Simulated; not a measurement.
# Dielectric response of Ga2O3 (0001) films, part 3 of 7

How well do thin corundum Ga2O3 (0001) films screen a perpendicular field?

Plane-wave DFT, PBE, built-in PAW.

So far. Step 5 (Atoms held, 15 atoms, units 3, field -0.05 V/Å): The dipole is -0.0325 e·Å, and the gap on the mesh 2.914 eV. Step 6 (Response with the atoms held, 15 atoms, units 3): The induced dipole is that of a conductor 5.47 Å thick.

**7. Field on, atoms free, 15 atoms, field 0.05 V/Å**

This step: plane-wave DFT, PBE, built-in PAW.

Now the atoms may follow the field. A weak field makes forces of meV/Å to tens of meV/Å, so the force tolerance is set well below the usual one.

Input file input.yaml:

```yaml
crystal:
  lattice:
    - [4.9799999995, 0.0, 0.0]
    - [-2.4899999998, 4.3128065104, 0.0]
    - [0.0, 0.0, 24.1330333333]
  atoms:
    - { symbol: Ga, position: [0.6666666667, 0.3333333333, 0.4024107679] }
    - { symbol: O, position: [0.3018756856, -0.0185160563, 0.4042529492] }
    - { symbol: O, position: [0.0185160563, 0.3203917419, 0.4042529492] }
    - { symbol: O, position: [0.6796082581, 0.6981243144, 0.4042529492] }
    - { symbol: Ga, position: [0.3333333333, 0.6666666667, 0.4430939862] }
    - { symbol: Ga, position: [0.0, 0.0, 0.4560738942] }
    - { symbol: O, position: [0.0168499573, 0.6666666533, 0.4999999945] }
    - { symbol: O, position: [0.3333333467, 0.350183304, 0.4999999945] }
    - { symbol: O, position: [0.649816696, 0.9831500427, 0.4999999945] }
    - { symbol: Ga, position: [0.6666666667, 0.3333333333, 0.54392611] }
    - { symbol: Ga, position: [0.3333333333, 0.6666666667, 0.5569060179] }
    - { symbol: O, position: [0.9870584055, 0.3518493868, 0.5957470481] }
    - { symbol: O, position: [0.6481506132, 0.6352090187, 0.5957470481] }
    - { symbol: O, position: [0.3647909813, 0.0129415945, 0.5957470481] }
    - { symbol: Ga, position: [0.0, 0.0, 0.5975892481] }
kpoints:
  mp_grid: { grid: [6, 6, 1] }
hamiltonian:
  xc: pbe
scf:
  occupations: { method: fixed }
  convergence: { dr2_threshold: 1.0e-10 }
efield:
  axis: 3
  dipole_correction: true
  ramp_position: 0.97
  ramp_width: 0.06
  amplitude: 0.05
relax:
  f_tol: 0.0006
  max_steps: 70
output:
  write_potential: true
  write_density: true
  volumetric_format: npy
```

The run is started by

```
$ dft run input.yaml --threads 16 --pin off --max-ram 32768MiB --backend cpu --events-out ev --progress --plain --runs-dir out
```

Numbers of over 12 decimals in the logs are rounded to 6 here.

Output:

```text
[...]
Crystal: 15 atoms, lattice volume = 518.324 Å³
Basis set: ecut = 420 eV, 10131 PW (Γ), exchange–correlation on 72×72×324 points (8 copies of the dense FFT grid, shifted against one another)
Bands: 81, of which v1, the nominal top of the filled ones, is band 66 counted from 1 (65 counted from 0)
Symmetry: 3 space group operations
k-points: 8 of 36 (time reversal used)
[...]
SCF iter   1: F=—  HF=-27821.138856 eV  |F-HF|=—  |Δ(HF+E_count)|=         —  Δρ=9.74e-2  dr2=4.78e1  ethr=3.10e-3  p=0.043 e·Å  D=1.49e-2 V/Å  ΔV_dip=-0.36 eV  dr2_dipole=2.47e-4  V_vac-E_F(+/−)=12.06/11.31 eV  ⟨swp⟩=5.0  Hψ=2246  notcnv=0  defer=97
[...]
SCF iter  14: F=-27807.115887 eV  HF=-27807.115887 eV  |F-HF|=6.55e-11  |Δ(HF+E_count)|=  1.71e-10  Δρ=8.82e-8  dr2=1.70e-11  ethr=1.00e-12  p=0.032 e·Å  D=1.13e-2 V/Å  ΔV_dip=-0.27 eV  dr2_dipole=2.23e-14  V_vac-E_F(+/−)=7.21/6.38 eV  ⟨swp⟩=7.0  Hψ=3827  notcnv=0
SCF 1 converged in 14 iterations: F = -27807.115887 eV  dr2 = 1.70e-11
[...]
relax step   1: F+E_penalty+E_count = -27807.11588693 eV  Δ(F+E_penalty+E_count) = +0.000e0 eV  max|allowed force component| = 3.616e-2 eV/Å  Δτ_max = 0.0000 Å  (14 SCF iters, accepted)
[...]
SCF iter   9: F=-27807.116159 eV  HF=-27807.116159 eV  |F-HF|=9.82e-11  |Δ(HF+E_count)|=  4.00e-11  Δρ=5.25e-8  dr2=7.04e-12  ethr=1.00e-12  p=0.043 e·Å  D=1.51e-2 V/Å  ΔV_dip=-0.37 eV  dr2_dipole=1.13e-13  V_vac-E_F(+/−)=7.17/6.43 eV  ⟨swp⟩=7.0  Hψ=3766  notcnv=0
SCF 2 converged in 9 iterations: F = -27807.116159 eV  dr2 = 7.04e-12
[...]
relax step   2: F+E_penalty+E_count = -27807.11615895 eV  Δ(F+E_penalty+E_count) = -2.720e-4 eV  max|allowed force component| = 5.715e-3 eV/Å  Δτ_max = 0.0068 Å  (9 SCF iters, accepted)
SCF iter   1: F=—  HF=-27807.116112 eV  |F-HF|=—  |Δ(HF+E_count)|=         —  Δρ=4.91e-5  dr2=1.14e-5  ethr=1.01e-7  p=0.043 e·Å  D=1.51e-2 V/Å  ΔV_dip=-0.37 eV  dr2_dipole=5.34e-7  V_vac-E_F(+/−)=7.17/6.43 eV  ⟨swp⟩=2.0  Hψ=1053  notcnv=0  defer=102
[...]
SCF iter   7: F=-27807.116170 eV  HF=-27807.116170 eV  |F-HF|=5.46e-11  |Δ(HF+E_count)|=  2.44e-10  Δρ=9.57e-8  dr2=1.72e-11  ethr=1.00e-12  p=0.044 e·Å  D=1.53e-2 V/Å  ΔV_dip=-0.37 eV  dr2_dipole=2.08e-14  V_vac-E_F(+/−)=7.17/6.43 eV  ⟨swp⟩=7.0  Hψ=3767  notcnv=0
SCF 3 converged in 7 iterations: F = -27807.116170 eV  dr2 = 1.72e-11
relax step   3: F+E_penalty+E_count = -27807.11616999 eV  Δ(F+E_penalty+E_count) = -1.104e-5 eV  max|allowed force component| = 4.517e-3 eV/Å  Δτ_max = 0.0006 Å  (7 SCF iters, accepted)
[...]
relax step   4: F+E_penalty+E_count = -27807.11617148 eV  Δ(F+E_penalty+E_count) = -1.493e-6 eV  max|allowed force component| = 3.931e-3 eV/Å  Δτ_max = 0.0001 Å  (5 SCF iters, accepted)
[...]
relax step   5: F+E_penalty+E_count = -27807.11612851 eV  Δ(F+E_penalty+E_count) = +4.297e-5 eV  max|allowed force component| = 1.313e-2 eV/Å  Δτ_max = 0.0032 Å  (8 SCF iters, rejected (line search))
[...]
relax step   6: F+E_penalty+E_count = -27807.11617277 eV  Δ(F+E_penalty+E_count) = -1.289e-6 eV  max|allowed force component| = 1.949e-3 eV/Å  Δτ_max = 0.0003 Å  (8 SCF iters, accepted)
[...]
relax step   7: F+E_penalty+E_count = -27807.11617317 eV  Δ(F+E_penalty+E_count) = -4.006e-7 eV  max|allowed force component| = 8.440e-4 eV/Å  Δτ_max = 0.0002 Å  (5 SCF iters, accepted)
[...]
relax step   8: F+E_penalty+E_count = -27807.11615940 eV  Δ(F+E_penalty+E_count) = +1.378e-5 eV  max|allowed force component| = 8.558e-3 eV/Å  Δτ_max = 0.0014 Å  (7 SCF iters, rejected (line search))
SCF iter   1: F=—  HF=-27807.116121 eV  |F-HF|=—  |Δ(HF+E_count)|=         —  Δρ=8.35e-5  dr2=3.55e-5  ethr=2.75e-7  p=0.041 e·Å  D=1.44e-2 V/Å  ΔV_dip=-0.35 eV  dr2_dipole=1.16e-5  V_vac-E_F(+/−)=7.18/6.42 eV  ⟨swp⟩=2.0  Hψ=1322  notcnv=0  defer=103
[...]
SCF iter   7: F=-27807.116173 eV  HF=-27807.116173 eV  |F-HF|=9.09e-11  |Δ(HF+E_count)|=    0.00e0  Δρ=1.52e-7  dr2=6.02e-11  ethr=1.00e-12  p=0.044 e·Å  D=1.53e-2 V/Å  ΔV_dip=-0.37 eV  dr2_dipole=2.86e-12  V_vac-E_F(+/−)=7.16/6.43 eV  ⟨swp⟩=6.6  Hψ=4527  notcnv=0
SCF 9 converged in 7 iterations: F = -27807.116173 eV  dr2 = 6.02e-11
relax step   9: F+E_penalty+E_count = -27807.11617328 eV  Δ(F+E_penalty+E_count) = -1.089e-7 eV  max|allowed force component| = 1.244e-4 eV/Å  Δτ_max = 0.0001 Å  (7 SCF iters, accepted)
NSCF: frozen V_eff on 8 k-points
[...]
SCF converged after 7 iterations
[...]
Free energy (F): -27807.116173 eV
[...]
Internal energy: -27807.116173 eV  (E = F + TS)
E sigma→0 (E₀):  -27807.116173 eV
Fermi energy:    -2.374832 eV
Dipole field:    D = 0.015317 V/Å  (p = 0.043875 e·Å, saw-weighted, corrected)
Work function:   not extracted (applied field tilts the vacuum); planar V_es + V_field profile in the machine report
[...]
--- Forces (eV/Å), atoms counted from 1 ---
  atom   1  Ga     0.00000000     0.00000000     0.00003600
  atom   2  O      0.00003924     0.00003036     0.00001532
  atom   3  O     -0.00004591     0.00001880     0.00001532
  atom   4  O      0.00000667    -0.00004916     0.00001532
  atom   5  Ga     0.00000000    -0.00000000    -0.00001164
  atom   6  Ga     0.00000000     0.00000000     0.00012368
  atom   7  O     -0.00001666     0.00000578    -0.00008245
  atom   8  O      0.00000332    -0.00001731    -0.00008245
  atom   9  O      0.00001333     0.00001153    -0.00008245
  atom  10  Ga     0.00000000    -0.00000000     0.00001796
  atom  11  Ga    -0.00000000    -0.00000000     0.00003492
  atom  12  O     -0.00005620     0.00006232     0.00001239
  atom  13  O     -0.00002587    -0.00007983     0.00001239
  atom  14  O      0.00008208     0.00001751     0.00001239
  atom  15  Ga     0.00000000    -0.00000000    -0.00004703
  max |Σ_I F_I| component: 1.03e-5 eV/Å
--- Band table (eV; the first three rows and the last of 8) ---
  k-point 0: bands = [... 62 lower, -2.4613, -2.4613, -2.4150, -2.4150, 0.5389, 1.8208, 3.4587, 4.1089, ... 11 higher]
  k-point 1: bands = [... 62 lower, -2.6869, -2.5645, -2.4699, -2.4540, 1.1493, 2.1301, 3.6237, 4.2502, ... 11 higher]
  k-point 2: bands = [... 62 lower, -2.8046, -2.7217, -2.6234, -2.5699, 2.2443, 2.6328, 3.8547, 4.1766, ... 11 higher]
  k-point 7: bands = [... 62 lower, -2.8733, -2.5564, -2.5519, -2.5492, 2.8430, 2.8792, 4.1575, 4.1832, ... 11 higher]
--- Relaxed structure (9 steps of the walk, 7 accepted, 0 SCFs on fresh bases) ---
  F+E_penalty+E_count = -27807.11617328 eV   max|allowed force component| = 1.244e-4 eV/Å
  atoms:
    - { symbol: Ga, position: [0.666667, 0.333333, 0.402664] }
    - { symbol: O, position: [0.301805, -0.018520, 0.404214] }
    - { symbol: O, position: [0.018520, 0.320325, 0.404214] }
    - { symbol: O, position: [0.679675, 0.698195, 0.404214] }
    - { symbol: Ga, position: [0.333333, 0.666667, 0.443049] }
    - { symbol: Ga, position: [0, 0, 0.456089] }
    - { symbol: O, position: [0.016737, 0.666418, 0.499929] }
    - { symbol: O, position: [0.333582, 0.350319, 0.499929] }
    - { symbol: O, position: [0.649681, 0.983263, 0.499929] }
    - { symbol: Ga, position: [0.666667, 0.333333, 0.543940] }
    - { symbol: Ga, position: [0.333333, 0.666667, 0.556846] }
    - { symbol: O, position: [0.987127, 0.351826, 0.595699] }
    - { symbol: O, position: [0.648174, 0.635301, 0.595699] }
    - { symbol: O, position: [0.364699, 0.012873, 0.595699] }
    - { symbol: Ga, position: [-1.2004763314733515e-19, 0, 0.597884] }
```

It took 22 s on 16 threads of Arm Neoverse V1, shared host; peak memory 1.9 GiB; 5.4 min of CPU time.

Step by step:

```csv
step,energy less that of the first step (eV),largest force component (eV/Å)
1,0.0000,0.0362
2,-0.0003,0.0057
3,-0.0003,0.0045
4,-0.0003,0.0039
5,-0.0002,0.0131
6,-0.0003,0.0019
7,-0.0003,0.0008
8,-0.0003,0.0086
9,-0.0003,0.0001
```

Relaxation steps 5, 8 were tried and not accepted.

Forces are held to the 3 operations that the run works with; a distortion that breaks them can't arise in this run.

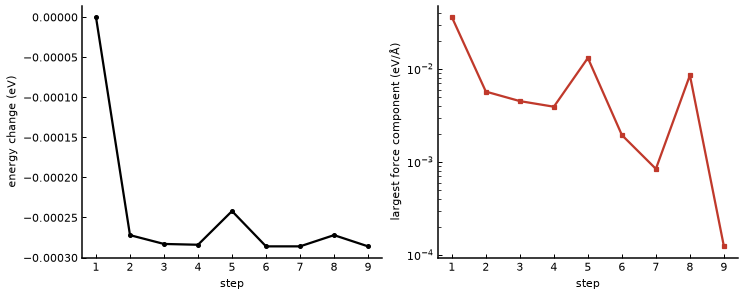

Energy and largest force along the relaxation.

Final coordinates:

```cif
data_structure
_symmetry_space_group_name_H-M 'P 1'
_symmetry_Int_Tables_number 1
_cell_length_a 4.9800
_cell_length_b 4.9800
_cell_length_c 24.1330
_cell_angle_alpha 90.000
_cell_angle_beta 90.000
_cell_angle_gamma 120.000
_cell_volume 518.32
loop_
_atom_site_label
_atom_site_type_symbol
_atom_site_fract_x
_atom_site_fract_y
_atom_site_fract_z
_atom_site_occupancy
Ga1 Ga 0.66667 0.33333 0.40266 1
O2 O 0.30181 0.98148 0.40421 1
O3 O 0.01852 0.32033 0.40421 1
O4 O 0.67967 0.69819 0.40421 1
Ga5 Ga 0.33333 0.66667 0.44305 1
Ga6 Ga 0.00000 0.00000 0.45609 1
O7 O 0.01674 0.66642 0.49993 1
O8 O 0.33358 0.35032 0.49993 1
O9 O 0.64968 0.98326 0.49993 1
Ga10 Ga 0.66667 0.33333 0.54394 1
Ga11 Ga 0.33333 0.66667 0.55685 1
O12 O 0.98713 0.35183 0.59570 1
O13 O 0.64817 0.63530 0.59570 1
O14 O 0.36470 0.01287 0.59570 1
Ga15 Ga 0.00000 0.00000 0.59788 1
```

This step gave:

| Item | Value |
| --- | --- |
| dipole along the normal | 0.04388 e·Å |

The relaxation took 9 steps and lowered the energy by 2.9e-4 eV; the largest force on the free atoms ends at 1.2e-4 eV/Å.

The dipole is 0.0439 e·Å, and the gap on the mesh 2.914 eV.

**8. Relaxing in the field, 15 atoms, field -0.05 V/Å**

The opposite sign, again from the field-free geometry; the difference of the two cancels what relaxes without a field.

Changes to input.yaml since step 7:

```diff
@@ -33,3 +33,3 @@
   ramp_width: 0.06
-  amplitude: 0.05
+  amplitude: -0.05
 relax:
```

Output:

```text
[...]
Crystal: 15 atoms, lattice volume = 518.324 Å³
Basis set: ecut = 420 eV, 10131 PW (Γ), exchange–correlation on 72×72×324 points (8 copies of the dense FFT grid, shifted against one another)
Bands: 81, of which v1, the nominal top of the filled ones, is band 66 counted from 1 (65 counted from 0)
Symmetry: 3 space group operations
k-points: 8 of 36 (time reversal used)
[...]
- { symbol: O, position: [0.333085, 0.350070, 0.500071] }
    - { symbol: O, position: [0.649930, 0.983014, 0.500071] }
    - { symbol: Ga, position: [0.666667, 0.333333, 0.543911] }
    - { symbol: Ga, position: [0.333333, 0.666667, 0.556951] }
    - { symbol: O, position: [0.986992, 0.351854, 0.595786] }
    - { symbol: O, position: [0.648146, 0.635139, 0.595786] }
    - { symbol: O, position: [0.364861, 0.013008, 0.595786] }
    - { symbol: Ga, position: [1.0270265059998847e-19, 0, 0.597336] }
[key lines of the parts left out:]
SCF converged after 7 iterations
Free energy (F): -27807.116173 eV
Fermi energy:    -2.374833 eV
Dipole field:    D = -0.015317 V/Å  (p = -0.043875 e·Å, saw-weighted, corrected)
```

Elapsed: 22 s, on 16 threads; peak memory 1.9 GiB; 5.4 min of CPU time.

Step by step:

```csv
step,energy less that of the first step (eV),largest force component (eV/Å)
1,0.0000,0.0362
2,-0.0003,0.0057
3,-0.0003,0.0045
4,-0.0003,0.0039
5,-0.0002,0.0129
6,-0.0003,0.0019
7,-0.0003,0.0008
8,-0.0003,0.0086
9,-0.0003,0.0001
```

Relaxation steps 5, 8 were tried and not accepted.

Forces are held to the 3 operations that the run works with; a distortion that breaks them can't arise in this run.

The relaxation took 9 steps and lowered the energy by 2.9e-4 eV; the largest force on the free atoms ends at 1.2e-4 eV/Å.

The dipole is -0.0439 e·Å, and the gap on the mesh 2.914 eV.

**9. Response with the atoms relaxed, 15 atoms, units 3**

This step: plane-wave DFT, PBE, built-in PAW; response to a field along the normal, atoms relaxed.

The two relaxed runs give the static response.

Numbers from this step:

* equivalent conductor thickness p/(ε₀AE): 7.393 Å
* distance between the outer atoms: 4.711 Å

Local field over the applied field, running mean. From the potentials at -0.05 and 0.05 V/Å; running mean over 2.238 Å, taken twice. Table of local field over applied field by z:

```csv
z (Å),local field over applied field
5,1.000
6,0.998
7,0.977
8,0.681
9,0.142
10,-0.130
11,0.0542
12,0.276
13,0.0851
14,-0.125
15,0.0744
16,0.620
17,0.953
18,0.997
19,1.000
```

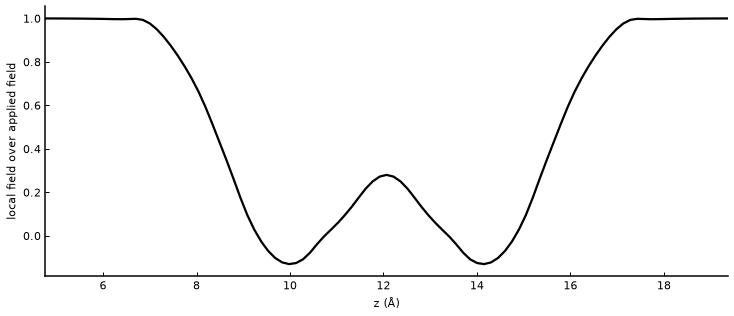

Local field over applied field against z.

The induced dipole is that of a conductor 7.39 Å thick.

**10. Relaxation, 20 atoms, units 4**

This step: plane-wave DFT, PBE, built-in PAW.

System of this step: Ga2O3 (0001), 4 units. The cell holds 20 atoms: 8 Ga and 12 O. Its edges and angles: a = 4.980 Å, b = 4.980 Å, c = 26.371 Å, α = 90.0°, β = 90.0°, γ = 120.0°. It derives from Ga2O3 (corundum Ga2O3). Vacuum lies along c.

The next thickness, treated alike, so that differences show the interior and the faces cancel.

Input file input.yaml:

```yaml
crystal:
  lattice:
    - [4.98, 0.0, 0.0]
    - [-2.49, 4.31280651, 0.0]
    - [0.0, 0.0, 26.3713666667]
  atoms:
    - { symbol: Ga, position: [0.66666667, 0.33333333, 0.341279241] }
    - { symbol: O, position: [0.305, 0.0, 0.3726838832] }
    - { symbol: O, position: [0.0, 0.305, 0.3726838832] }
    - { symbol: O, position: [0.695, 0.695, 0.3726838832] }
    - { symbol: Ga, position: [0.33333333, 0.66666667, 0.4040885253] }
    - { symbol: Ga, position: [0.0, 0.0, 0.4261566522] }
    - { symbol: O, position: [0.02833333, 0.66666667, 0.4575612944] }
    - { symbol: O, position: [0.33333333, 0.36166667, 0.4575612944] }
    - { symbol: O, position: [0.63833333, 0.97166667, 0.4575612944] }
    - { symbol: Ga, position: [0.66666667, 0.33333333, 0.4889659365] }
    - { symbol: Ga, position: [0.33333333, 0.66666667, 0.5110340635] }
    - { symbol: O, position: [0.97166667, 0.33333333, 0.5424387056] }
    - { symbol: O, position: [0.66666667, 0.63833333, 0.5424387056] }
    - { symbol: O, position: [0.36166667, 0.02833333, 0.5424387056] }
    - { symbol: Ga, position: [0.0, 0.0, 0.5738433478] }
    - { symbol: Ga, position: [0.66666667, 0.33333333, 0.5959114747] }
    - { symbol: O, position: [0.695, 0.0, 0.6273161168] }
    - { symbol: O, position: [0.0, 0.695, 0.6273161168] }
    - { symbol: O, position: [0.305, 0.305, 0.6273161168] }
    - { symbol: Ga, position: [0.33333333, 0.66666667, 0.658720759] }
kpoints:
  mp_grid: { grid: [6, 6, 1] }
hamiltonian:
  xc: pbe
scf:
  occupations: { method: fixed }
  convergence: { dr2_threshold: 1.0e-09 }
efield:
  axis: 3
  dipole_correction: true
  ramp_position: 0.97
  ramp_width: 0.06
relax:
  f_tol: 0.003
  max_steps: 100
output:
  write_potential: true
  write_density: true
  volumetric_format: npy
```

Output:

```text
[...]
Crystal: 20 atoms, lattice volume = 566.398 Å³
Basis set: ecut = 420 eV, 11051 PW (Γ), exchange–correlation on 72×72×360 points (8 copies of the dense FFT grid, shifted against one another)
Bands: 108, of which v1, the nominal top of the filled ones, is band 88 counted from 1 (87 counted from 0)
Symmetry: 3 space group operations
[...]
- { symbol: O, position: [0.357024, 0.022935, 0.544174] }
    - { symbol: Ga, position: [1.0633577712150774e-19, 1.274239813101802e-19, 0.582365] }
    - { symbol: Ga, position: [0.666667, 0.333333, 0.596691] }
    - { symbol: O, position: [0.698931, 0.016691, 0.631497] }
    - { symbol: O, position: [-0.016691, 0.682241, 0.631497] }
    - { symbol: O, position: [0.317759, 0.301069, 0.631497] }
    - { symbol: Ga, position: [0.333333, 0.666667, 0.635305] }
[key lines of the parts left out:]
SCF converged after 5 iterations
Free energy (F): -37076.818760 eV
Fermi energy:    -1.270372 eV
Dipole field:    D = -0.000000 V/Å  (p = -0.000000 e·Å, saw-weighted, corrected)
Work function:   Φ+ = 6.6347 eV   Φ− = 6.6346 eV
```

It took 38 s on 16 threads; peak memory 2.5 GiB.

The steps of the relaxation:

```csv
step,energy less that of the first step (eV),largest force component (eV/Å)
1,0.0000,4.6254
2,-1.8438,2.9481
3,-2.8982,1.0114
4,-3.1743,0.4842
5,-3.1965,0.1156
6,-3.1992,0.0680
7,-3.1997,0.0057
8,-3.1998,0.0032
9,-3.1998,0.0005
```

The run keeps the 3 symmetry operations that it works with, so distortions that break them were not tested.

The atoms that moved most (Å):

```csv
atom,dx,dy,dz,length
Ga20,0.000,0.000,-0.617,0.617
Ga1,0.000,0.000,0.617,0.617
Ga15,0.000,0.000,0.225,0.225
Ga6,0.000,0.000,-0.225,0.225
O3,0.051,0.055,-0.110,0.134
O4,-0.073,0.017,-0.110,0.134
O2,0.022,-0.072,-0.110,0.134
O19,0.073,-0.017,0.110,0.134
```

The relaxed structure:

```cif
data_structure
_symmetry_space_group_name_H-M 'P 1'
_symmetry_Int_Tables_number 1
_cell_length_a 4.9800
_cell_length_b 4.9800
_cell_length_c 26.3714
_cell_angle_alpha 90.000
_cell_angle_beta 90.000
_cell_angle_gamma 120.000
_cell_volume 566.40
loop_
_atom_site_label
_atom_site_type_symbol
_atom_site_fract_x
_atom_site_fract_y
_atom_site_fract_z
_atom_site_occupancy
Ga1 Ga 0.66667 0.33333 0.36469 1
O2 O 0.30107 0.98331 0.36850 1
O3 O 0.01669 0.31776 0.36850 1
O4 O 0.68224 0.69893 0.36850 1
Ga5 Ga 0.33333 0.66667 0.40331 1
Ga6 Ga 0.00000 0.00000 0.41764 1
O7 O 0.02293 0.66591 0.45583 1
O8 O 0.33409 0.35702 0.45583 1
O9 O 0.64298 0.97707 0.45583 1
Ga10 Ga 0.66667 0.33333 0.49051 1
Ga11 Ga 0.33333 0.66667 0.50949 1
O12 O 0.97707 0.33409 0.54417 1
O13 O 0.66591 0.64298 0.54417 1
O14 O 0.35702 0.02293 0.54417 1
Ga15 Ga 0.00000 0.00000 0.58236 1
Ga16 Ga 0.66667 0.33333 0.59669 1
O17 O 0.69893 0.01669 0.63150 1
O18 O 0.98331 0.68224 0.63150 1
O19 O 0.31776 0.30107 0.63150 1
Ga20 Ga 0.33333 0.66667 0.63531 1
```

The relaxation took 9 steps and lowered the energy by 3.2 eV; the largest force on the free atoms ends at 4.8e-4 eV/Å.

The gap is 2.73 eV, with the valence edge 6.63 eV and the conduction edge 3.90 eV under the upper vacuum level.

(Continued in part 4 of 7.)

[Logs are printed without paths, hosts, clocks, repeated set-up lines and the standing remarks that a program may print on its own settings, such as how far it seeks lower states.]

[Hosts, paths, dates, database ids (printed as entryN), source tags and the programs' standing remarks are cut or masked in the printed files.]

[Maps of the electrostatic potential energy from the program leave out the sawtooth potential of an applied field or a dipole correction, so their vacuum need not be flat; planar profiles and work functions include it.]
